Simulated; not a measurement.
System: SiO₂.

How it was computed, with an electronic-structure code: relaxed lattice of one prototype by several density functionals, zero stress, symmetry kept, spin-unpolarised plane waves.

prototype quartz host; atoms in cell 9; periodic directions 3.

Describe the result: the volume per atom by functional. The cases: PBEsol; PBE; r2SCAN.

r2SCAN gives 12.610 Å³, PBEsol 12.851 Å³ and PBE 13.360 Å³.

```csv
functional,volume per atom (Å³),lattice constant a (Å),lattice constant c (Å)
PBEsol,12.851,4.953,5.444
PBE,13.360,5.020,5.509
r2SCAN,12.610,4.919,5.415
```

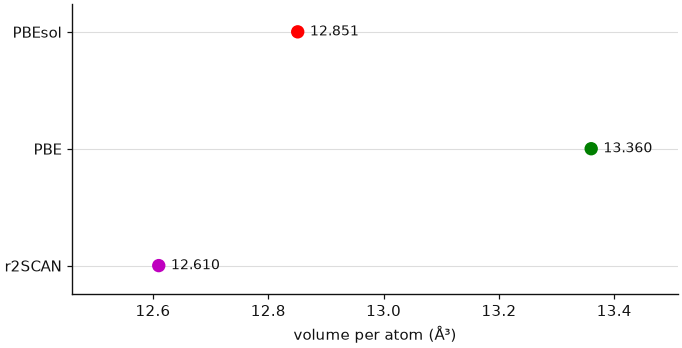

Cost: 3 timed runs behind this (inputs of 9 atoms) needed 25 to 36 s of wall time each, on 2 threads of AMD EPYC 7R13 (Zen 3). The machines were shared, so the times are rough. The program was a development build.
